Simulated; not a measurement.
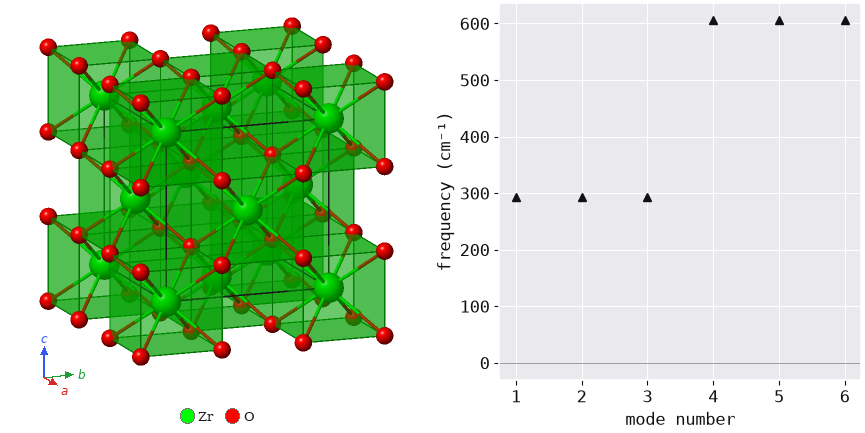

Method: harmonic phonon frequencies at the zone centre with atoms at rest in the given cell, without the long-range term of polar modes, the three translations left out, imaginary frequencies are negative; plane waves with PAW datasets, Γ-centred k mesh. Level: PBE, no spin polarisation.

```tsv
setting	value
wave cutoff	420 eV
k mesh	8×8×8
occupations	fixed
pressure	18.1 GPa
phonon method	linear response
```

Structure:
```xyz
3
Lattice="0.0000 2.5019 2.5019 2.5019 0.0000 2.5019 2.5019 2.5019 0.0000" Properties=species:S:1:pos:R:3 pbc="T T T"
Zr    0.0000    0.0000    0.0000
O     1.2510    1.2510    1.2510
O     3.7529    3.7529    3.7529
```

Zone-centre optical phonon frequencies (the three acoustic modes are left out) for ZrO₂, space group Fm-3m (No. 225) (cell built by us, not taken from a database). The conventional cell is drawn beside the plot.

No frequency is imaginary, so the structure is stable to these displacements (zone-boundary modes weren't tested here). The highest mode lies at 605.4 cm⁻¹ (without the field of polar modes). The optical modes lie at 292.7 (×3), 605.4 (×3) cm⁻¹.

The PBE phonon run behind this took 42 s of wall time on one thread of Arm Neoverse N1. Launch command: `dft run input.yaml --threads 1 --pin off --max-ram 1228MiB --backend cpu --events-out ev --progress --plain --runs-dir out`. The host was shared, and the program was a development build.
